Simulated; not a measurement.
Run report: WSe, geometry relaxation (part 2 of 2)

WSe (2 atoms in the cell); DFT PBE+U, scalar-relativistic, plane waves, PAW, Ueff = 6.2 eV on W d, spin-polarised; cutoff 420 eV, 12×12×12 k-mesh, Gaussian smearing of 0.1 eV, collinear spins. The structure was built on a prototype by a generator; it need not be a known phase.

Geometry of the input (Å; fractional positions):
```
3.5487  0.0000  0.0000
0.0000  3.5487  0.0000
0.0000  0.0000  3.5487
W  0.0000  0.0000  0.0000
Se 0.5000  0.5000  0.5000
```

```
basis re-selected at this cell: Δ(F+E_penalty+E_count) = +0.000e0 eV, ΔP = +0.000 GPa vs the last step (what re-selecting the basis moved, of the pressure what is left beyond the Pulay correction that the steps carried, after the strain that the cell walked since its last selection, with what the two solves' SCF thresholds leave and, on support functions, any second-order correction that the steps lacked; it is no measure of the basis error at this ecutwfc). This SCF's stress stands 3.44e-2 GPa from its target on what of the cell is left free (relax.cell.stress_tol is 5.00e-2 GPa) and its largest allowed force component is 1.68e-29 eV/Å (relax.f_tol is 1.00e-2 eV/Å): within both
SCF converged after 3 iterations
Magnetization: 3.9994 μB (16.9997 up, 13.0003 down)
Absolute magnetization: 4.9399 μB (∫|ρ↑−ρ↓|, with the PAW one-centre terms)
Spin contamination: 0.3703 ħ² per cell (⟨S²⟩ above its minimum at these occupations)
Per-site moments (μB) at R_I (Å): [(3.5595559834346404, 1.2677113555808948), (-0.4477450972573708, 1.2677113555808948)]
Free energy (F): -15847.427530 eV
Harris-Foulkes:  -15847.427530 eV  (|F-HF|=7.28e-12)
Internal energy: -15847.425359 eV  (E = F + TS)
E sigma→0 (E₀):  -15847.426444 eV
Entropy (-TS):   -0.002170 eV (-1.085 meV/atom)
Fermi energy:    12.985018 eV
--- Per-component energies (eV) ---
  E_band       = -529.894928
  E_kinetic    = 570.469654
  E_local      = -3052.835306  (includes V_loc(G=0)·N_el)
  E_nonlocal   = -588.851486
  E_hartree    = 1398.694832
  E_xc         = -369.236018
  E_vxc        = -334.540447  (∫ρ·V_xc dr)
  E_hubbard    = 1.938538  (on-site DFT+U / exact-exchange correction)
  E_vhub       = -11.050819  (the Hubbard potential's part of the band-sum identity)
  E_paw        = -10476.743023  (= ΣΔE_a)
  E_vpaw       = 89.524475  (= ΣTr[D̂ρ^β])
  E_aug_tail   = -0.000665  (compensation charges beyond the density's cutoff)
  E_ewald      = -3330.861885
  E_smearing   = -0.002170  (= −TS)
  E_closure    = -0.000000  (closes the sum)
  Σ components = -15847.427530   (vs F -15847.427530, Δ=0.00e0)
--- Forces (eV/Å), atoms counted from 1 ---
  atom   1  W     -0.00000000    -0.00000000     0.00000000
  atom   2  Se     0.00000000    -0.00000000    -0.00000000
  max |Σ_I F_I| component: 3.37e-29 eV/Å
--- Stress (GPa, compression-positive) ---
        0.034361       0.000000       0.000000
        0.000000       0.034361      -0.000000
        0.000000      -0.000000       0.034361
  P = ⅓ Tr σ = 0.0344 GPa (0.344 kbar)
--- Band table (eV; the first three rows and the last of 168) ---
  k-point 0 ↑: bands = ["-61.0769", "-35.2956", "-35.2956", "-35.2956", "-35.2949", "-35.2949", "-25.6280", "-25.6280", "-25.6280", "-1.4099", "7.1286", "7.1286", "10.7025", "10.7025", "10.7025", "11.2349", "11.2349", "11.2349", "11.3139", "21.3687"]
  k-point 1 ↑: bands = ["-61.0769", "-35.2956", "-35.2956", "-35.2955", "-35.2948", "-35.2948", "-25.6329", "-25.6276", "-25.6276", "-1.3543", "7.1228", "7.1584", "10.2450", "10.2510", "10.2510", "10.7142", "11.7350", "11.7350", "12.4096", "21.1148"]
  k-point 2 ↑: bands = ["-61.0769", "-35.2956", "-35.2956", "-35.2955", "-35.2948", "-35.2944", "-25.6462", "-25.6266", "-25.6266", "-1.1951", "6.9482", "7.2418", "9.6461", "9.6821", "9.6821", "10.7465", "12.4505", "12.4505", "13.4678", "20.5076"]
  k-point 83 ↓: bands = ["-59.4800", "-35.3593", "-35.3593", "-35.3593", "-35.3590", "-35.3590", "-23.5080", "-23.5080", "-23.5080", "0.2421", "8.5476", "8.5476", "8.5476", "16.1296", "16.1296", "16.1296", "18.8289", "19.6309", "19.6309", "19.6309"]
Occupation matrices written to [file]
--- Relaxed structure (1 steps of the walk, 1 accepted, 1 SCFs on fresh bases) ---
  F+E_penalty+E_count = -15847.42752951 eV   max|allowed force component| = 1.683e-29 eV/Å   (the final SCF, on the basis selected at the relaxed cell)
  cell:  # Å, volume = 44.6887 Å³
    - [3.5486714783, 0.0, 0.0]
    - [0.0, 3.5486714783, 0.0]
    - [0.0, 0.0, 3.5486714783]
  atoms:
    - { symbol: W, position: [0.0, 0.0, 0.0] }
    - { symbol: Se, position: [0.5, 0.5, 0.5] }
--- Löwdin populations: 2 sites ---
  site symbol       q [e]    m [muB]
     0      W     13.4313     4.5136
     1     Se     16.4298    -0.6083
  spilling = 0.004630 (of n_electrons = 30.000000)
```

File populations.tsv
```
# site	symbol	l	j	q_up	q_dn
# orbitals = lowdin
# n_electrons = 30.000000
# spilling = 0.004630
# projection_atom_W: [Kr 4d10 4f14] 5s2 5p6 5d4 6s2
# projection_atom_Se: [Ar] 3d10 4s2 4p4
0	W	0_5S	-	0.997537	0.997096
0	W	0_6S	-	0.411948	0.210147
0	W	1_5P	-	2.999256	2.998459
0	W	2_5D	-	4.563689	0.253143
1	Se	0_4S	-	0.983230	0.940157
1	Se	1_4P	-	1.927569	2.579034
1	Se	2_3D	-	4.999975	4.999856
```

Trajectory as extended XYZ (Å, eV, eV/Å), 2 frames, from step=1 to step=2
```
2
Lattice="3.5487 0.0000 0.0000 0.0000 3.5487 0.0000 0.0000 0.0000 3.5487" Properties=species:S:1:pos:R:3:forces:R:3 step=1 energy=-15847.42753 pressure_GPa=0.03
W     0.0000    0.0000    0.0000    0.0000   0.0000   0.0000
Se    1.7743    1.7743    1.7743    0.0000   0.0000   0.0000
2
Lattice="3.5487 0.0000 0.0000 0.0000 3.5487 0.0000 0.0000 0.0000 3.5487" Properties=species:S:1:pos:R:3:forces:R:3 step=2 energy=-15847.42753 pressure_GPa=0.03
W     0.0000    0.0000    0.0000    0.0000   0.0000   0.0000
Se    1.7743    1.7743    1.7743    0.0000   0.0000   0.0000
```

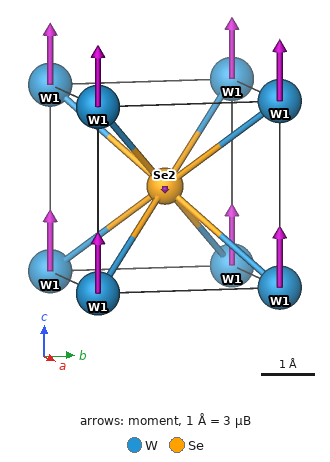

*Magnetic moments of the sites as pink arrows (ball-and-stick view of the cell of the calculation, seen slightly off an axis; atoms are numbered from 1 in the order of the input); small moments hardly show. The run is collinear, so the axis drawn is arbitrary.*

Site moments: W1 (3.56 μB); Se2 (−0.45 μB). They are counted near the atoms and needn't add up to the moment of the cell.

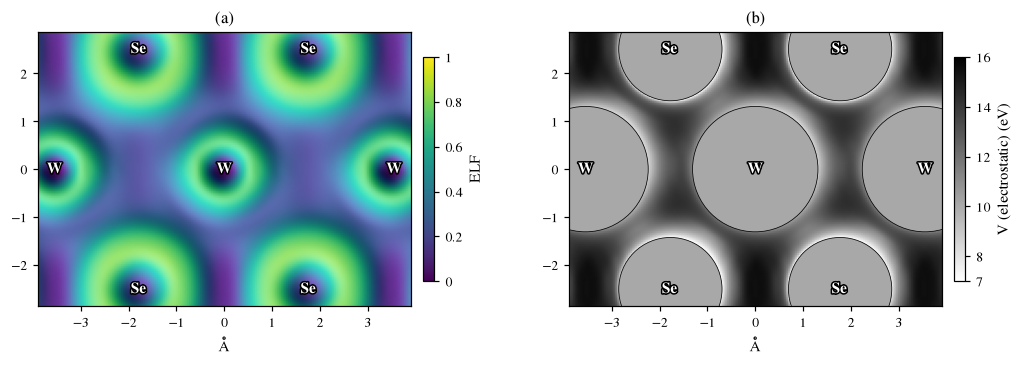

*(a) electron localisation function; (b) electrostatic potential energy of an electron on the (011) plane of the conventional cell of the magnetic structure. Grey discs, where drawn, cover atomic cores.*

The section cuts through W and Se sites. W–Se (3.07 Å): the ELF peaks at about 0.80 in the valence shell of Se, 0.8 Å from its nucleus, and drops to about 0.25 between the two atoms. The strong features right at W lie inside the PAW spheres (semicore, d or f shells) and say nothing about bonding. Outside the cores the potential energy rises away from the atoms and is highest about 1.8 Å from the nearest atoms; outside the discs it spans about 8 eV, and its zero is arbitrary. In a PAW calculation such maps are meaningful between the atoms, not at the nuclei.

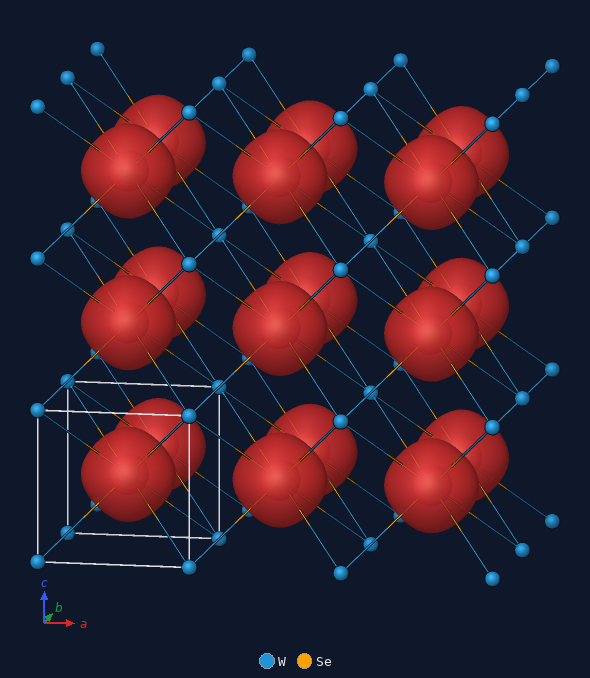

*Isosurfaces of the spin density (up minus down) at +0.05 (green) and −0.05 e/Å³ (red), seen slightly off an axis. Sticks mark near contacts. The outline is the cell set on symmetry axes of the magnetic structure.*

The cell of the calculation (2 atoms) carries 4.0 μB net.

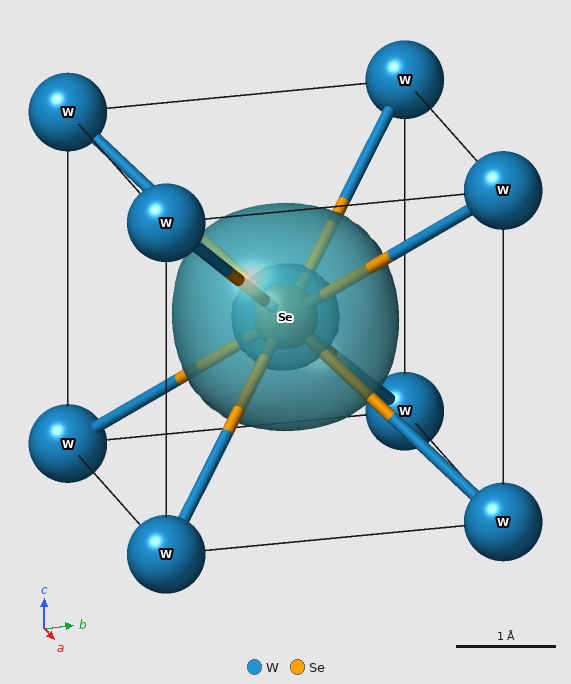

*Isosurface of the electron localisation function at 0.65 (cyan), seen at an oblique angle. Core shells and regions of very low density are left out. Sticks mark near contacts. The outline is the cell set on symmetry axes of the magnetic structure.*

Values along some short contacts: W–Se (3.07 Å): the ELF peaks at about 0.80 in the valence shell of Se, 0.8 Å from its nucleus, and drops to about 0.25 between the two atoms.

A run of the PBE+U cell relaxation behind this (2 atoms in its input) needed 24 s on one thread of Intel Xeon at 2.7 GHz, with a peak memory of 0.52 GiB. The command was `dft run input.yaml --threads 1 --pin off --max-ram 2560MiB --backend cpu --events-out ev --progress --plain --runs-dir out`. The host was shared, so the time is rough. The program was a development build.
